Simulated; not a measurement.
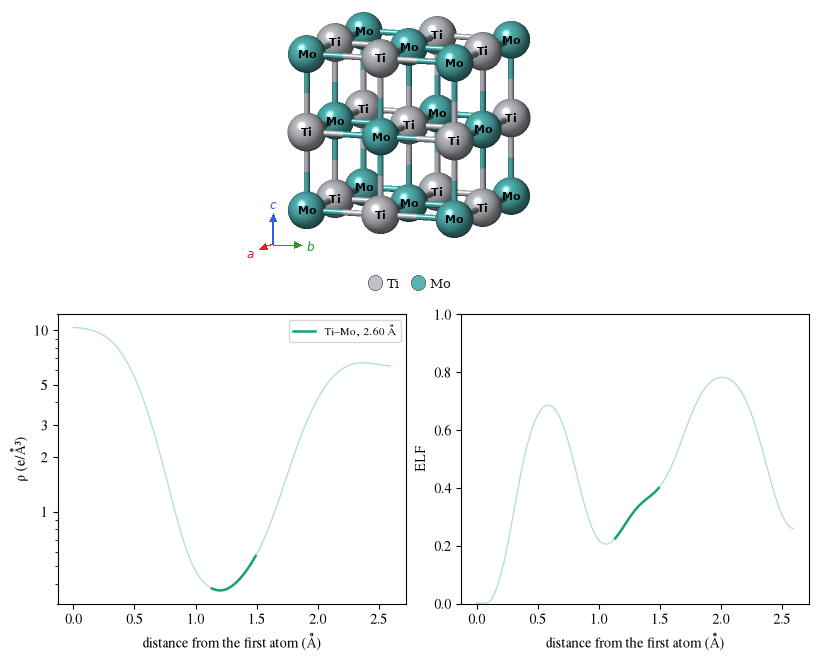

TiMo. Valence electron density and electron localisation function along straight lines between neighbouring atoms. Thin, pale parts lie inside the atomic spheres. The structure is drawn too.

Space group Fm-3m; a structure generated by program, which may or may not match a known phase; computed without spin polarisation.

Theory: DFT PBE, scalar-relativistic, plane waves, PAW.

In a PAW calculation such maps are meaningful between the atoms, not at the nuclei.

### What can be read from the curves?

Ti–Mo (2.60 Å): ρ at the midpoint is about 0.39 e/Å³; the ELF is about 0.30 at the midpoint.

Run time: the PBE cell relaxation behind this (2 atoms in its input) took 37 s of wall time on one thread of Intel Xeon at 2.7 GHz, with a peak memory of 0.45 GiB. The host was shared with other jobs. The program was a development build.
